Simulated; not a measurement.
Run report: RbLaS2, geometry relaxation (part 2 of 2)

RbLaS2 (4 atoms in the cell); DFT PBE, scalar-relativistic, plane waves, PAW, no spin polarisation; cutoff 420 eV, 10×10×10 k-mesh, Gaussian smearing of 0.05 eV. It belongs to a series of runs on one base structure; here: volume × 1.040.

Geometry of the input (Å; fractional positions):
```
2.1905  1.2647  7.7982
-2.1905  1.2647  7.7982
0.0000  -2.5294  7.7982
Rb 0.5000  0.5000  0.5000
La 0.0000  0.0000  0.0000
S  0.2681  0.2681  0.2681
S  0.7319  0.7319  0.7319
```

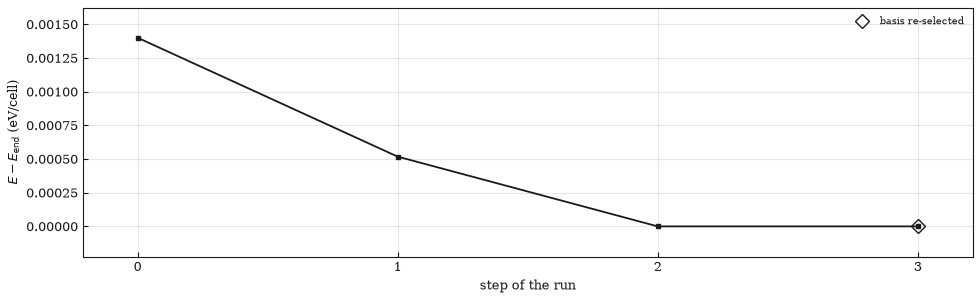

*Progress of the relaxation, step by step (the first geometry is step 0 here and step 1 in the log).*

The energy falls by 1.4 meV per cell of the calculation in 2 geometry steps. Largest force component: 0.086 eV/Å at the start, 0.00021 eV/Å at the end. The pressure goes from −1.48 to −1.31 GPa. The largest moves relative to the cell, 0.014 Å, are those of S3 and S4. La and Rb stay in place. Among the contacts that change: Rb1–S3 3.469 → 3.480 Å, La2–S3 2.954 → 2.946 Å. The space group stays R-3m (No. 166). A last SCF at the same geometry on a re-selected plane-wave basis shifts the energy by next to nothing (0.0 meV per cell of the calculation). (Atoms are counted from 1 in the order of the input.)

```
basis re-selected at this cell: Δ(F+E_penalty+E_count) = -6.969e-8 eV, ΔP = +0.000 GPa vs the last step (what re-selecting the basis moved, of the pressure what is left beyond the Pulay correction that the steps carried, after the strain that the cell walked since its last selection, with what the two solves' SCF thresholds leave and, on support functions, any second-order correction that the steps lacked; it is no measure of the basis error at this ecutwfc). This SCF's stress stands 1.42e-2 GPa from its target on what of the cell is left free (relax.cell.stress_tol is 1.00e-1 GPa) and its largest allowed force component is 2.10e-4 eV/Å (relax.f_tol is 1.00e-2 eV/Å): within both
SCF converged after 5 iterations
Free energy (F): -11329.175531 eV
Harris-Foulkes:  -11329.175531 eV  (|F-HF|=1.75e-10)
Internal energy: -11329.175531 eV  (E = F + TS)
E sigma→0 (E₀):  -11329.175531 eV
Fermi energy:    6.107034 eV
--- Per-component energies (eV) ---
  E_band       = -160.501269
  E_kinetic    = 596.455753
  E_local      = -1283.231426  (includes V_loc(G=0)·N_el)
  E_nonlocal   = 326.229605
  E_hartree    = 385.829240
  E_xc         = -464.796618
  E_vxc        = -460.028254  (∫ρ·V_xc dr)
  E_paw        = -9235.869606  (= ΣΔE_a)
  E_vpaw       = -111.585351  (= ΣTr[D̂ρ^β])
  E_aug_tail   = 0.000002  (compensation charges beyond the density's cutoff)
  E_ewald      = -1653.792481
  E_smearing   = -0.000000  (= −TS)
  E_closure    = 0.000000  (closes the sum)
  Σ components = -11329.175531   (vs F -11329.175531, Δ=0.00e0)
--- Forces (eV/Å), atoms counted from 1 ---
  atom   1  Rb     0.00000000     0.00000000     0.00000000
  atom   2  La     0.00000000     0.00000000     0.00000000
  atom   3  S     -0.00000000    -0.00000000    -0.00020967
  atom   4  S      0.00000000     0.00000000     0.00020967
  max |Σ_I F_I| component: 2.71e-20 eV/Å
--- Stress (GPa, compression-positive) ---
       -1.317774       0.000000      -0.000000
        0.000000      -1.317774       0.000000
       -0.000000      -0.000000      -1.296540
  P = ⅓ Tr σ = -1.3107 GPa (-13.107 kbar)
--- Band table (eV; the first three rows and the last of 116) ---
  k-point 0: bands = ["-26.3100", "-20.9508", "-10.2720", "-9.8803", "-9.8803", "-5.7534", "-5.5161", "-4.9746", "-4.9746", "-4.4724", "2.7507", "3.4106", "3.4106", "4.5573", "4.7461", "4.7461", "8.2616", "8.2833", "8.4282", "8.4282"]
  k-point 1: bands = ["-26.3077", "-20.9490", "-10.2554", "-9.9368", "-9.8884", "-5.7009", "-5.5105", "-4.9827", "-4.9814", "-4.5195", "2.8510", "3.4041", "3.4534", "4.4917", "4.5937", "4.6898", "8.1526", "8.3917", "8.4011", "8.4646"]
  k-point 2: bands = ["-26.3017", "-20.9443", "-10.2136", "-10.0738", "-9.9096", "-5.5932", "-5.5099", "-4.9989", "-4.9791", "-4.6252", "3.0616", "3.4228", "3.5568", "4.0000", "4.5669", "4.6540", "8.0071", "8.3507", "8.3737", "8.4536"]
  k-point 115: bands = ["-26.3100", "-20.9508", "-10.2690", "-9.8803", "-9.8803", "-5.9964", "-5.0423", "-4.9747", "-4.9747", "-4.7164", "3.1111", "3.4471", "3.4471", "3.9598", "4.6725", "4.6725", "8.1631", "8.4190", "8.4190", "8.5789"]
--- Relaxed structure (3 steps of the walk, 3 accepted, 1 SCFs on fresh bases) ---
  F+E_penalty+E_count = -11329.17553094 eV   max|allowed force component| = 2.097e-4 eV/Å   (the final SCF, on the basis selected at the relaxed cell)
  cell:  # Å, volume = 129.6186 Å³
    - [2.188033082397227, 1.2632614891178449, 7.815721547358829]
    - [-2.188033082397227, 1.2632614891178449, 7.815721547358829]
    - [2.1843741283416874e-33, -2.526522978235691, 7.815721547358829]
  atoms:
    - { symbol: Rb, position: [0.5, 0.5, 0.5000000000000001] }
    - { symbol: La, position: [-3.707518954070463e-20, -3.7075189540704634e-20, -3.7075189540704664e-20] }
    - { symbol: S, position: [0.2687407987651819, 0.2687407987651819, 0.2687407987651819] }
    - { symbol: S, position: [0.731259201234818, 0.731259201234818, 0.731259201234818] }
```

Trajectory as extended XYZ (Å, eV, eV/Å), 4 frames, from step=1 to step=4
```
4
Lattice="2.1905 1.2647 7.7982 -2.1905 1.2647 7.7982 0.0000 -2.5294 7.7982" Properties=species:S:1:pos:R:3:forces:R:3 step=1 energy=-11329.17413 pressure_GPa=-1.48
Rb    0.0000    0.0000   11.6973    0.0000   0.0000   0.0000
La    0.0000    0.0000    0.0000    0.0000   0.0000   0.0000
S     0.0000    0.0000    6.2727    0.0000   0.0000   0.0859
S     0.0000    0.0000   17.1219    0.0000   0.0000  -0.0859
4
Lattice="2.1898 1.2643 7.8032 -2.1898 1.2643 7.8032 0.0000 -2.5286 7.8032" Properties=species:S:1:pos:R:3:forces:R:3 step=2 energy=-11329.17501 pressure_GPa=-1.23
Rb    0.0000    0.0000   11.7047    0.0000   0.0000   0.0000
La    0.0000    0.0000    0.0000    0.0000   0.0000   0.0000
S     0.0000    0.0000    6.2995    0.0000   0.0000  -0.0504
S     0.0000    0.0000   17.1100    0.0000   0.0000   0.0504
4
Lattice="2.1880 1.2633 7.8157 -2.1880 1.2633 7.8157 0.0000 -2.5265 7.8157" Properties=species:S:1:pos:R:3:forces:R:3 step=3 energy=-11329.17553 pressure_GPa=-1.31
Rb    0.0000    0.0000   11.7236    0.0000   0.0000   0.0000
La    0.0000    0.0000    0.0000    0.0000   0.0000   0.0000
S     0.0000    0.0000    6.3012    0.0000   0.0000  -0.0002
S     0.0000    0.0000   17.1460    0.0000   0.0000   0.0002
4
Lattice="2.1880 1.2633 7.8157 -2.1880 1.2633 7.8157 0.0000 -2.5265 7.8157" Properties=species:S:1:pos:R:3:forces:R:3 step=4 energy=-11329.17553 pressure_GPa=-1.31
Rb    0.0000    0.0000   11.7236    0.0000   0.0000   0.0000
La    0.0000    0.0000    0.0000    0.0000   0.0000   0.0000
S     0.0000    0.0000    6.3012    0.0000   0.0000  -0.0002
S     0.0000    0.0000   17.1460    0.0000   0.0000   0.0002
```

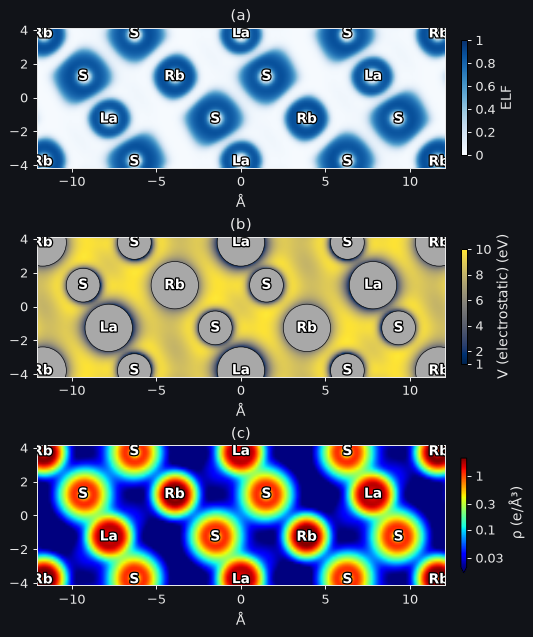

*(a) electron localisation function; (b) electrostatic potential (local pseudopotential plus Hartree) felt by an electron; (c) valence charge density (pseudo) on the (110) plane of the conventional cell. Grey discs, where drawn, cover atomic cores.*

La–S (2.95 Å): ρ is about 0.26 e/Å³ halfway; the ELF peaks at about 0.85 in the valence shell of S, 0.8 Å from its nucleus, and drops to about 0.20 between the two atoms. Rb–S (3.48 Å): the density is about 0.07 e/Å³ at the midpoint; the ELF is about 0.05 at the midpoint, which marks ionic bonding with no shared pair. Away from the nuclei the density in this plane falls to 0.006 e/Å³ at its lowest. The strong features right at Rb and La lie inside the PAW spheres (semicore, d or f shells) and say nothing about bonding. Outside the cores the potential energy rises away from the atoms and is highest about 1.8 Å from the nearest atoms; outside the discs it spans about 8 eV, and its zero is arbitrary. In a PAW calculation such maps are meaningful between the atoms, not at the nuclei.

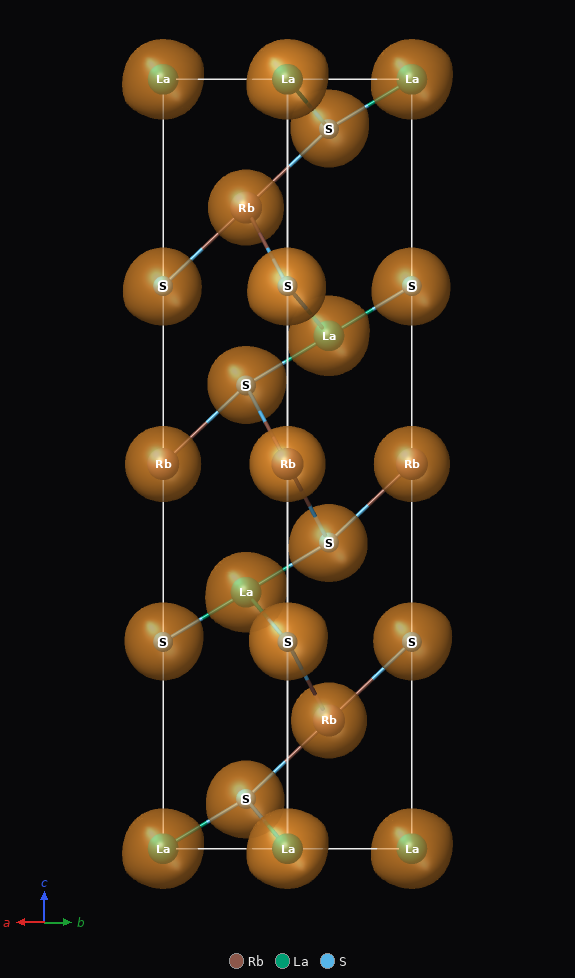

*Isosurface of the valence pseudo-density at 0.3 e/Å³ (orange), seen along [110]. Sticks mark near contacts. The outline is the cell set on symmetry axes.*

At this value the density breaks into separate islands; it holds about 75 % of the electrons treated as valence (semicore included). It is pinched off along the La–S (2.95 Å) and Rb–S (3.48 Å) contacts. On the grid the lowest density along these lines, outside the cores, is 0.26 e/Å³ (La–S, 2.95 Å) and 0.07 e/Å³ (Rb–S, 3.48 Å).

Time and hardware: the PBE fixed-volume relaxation behind this (4 atoms in its input) took 49 s of wall time on 2 threads of Arm Neoverse V1, with a peak memory of 0.59 GiB. Command: `dft run input.yaml --threads 2 --pin off --max-ram 2662MiB --backend cpu --events-out ev --progress --plain --runs-dir out`. The host was shared, so the time is rough. The program was a development build.
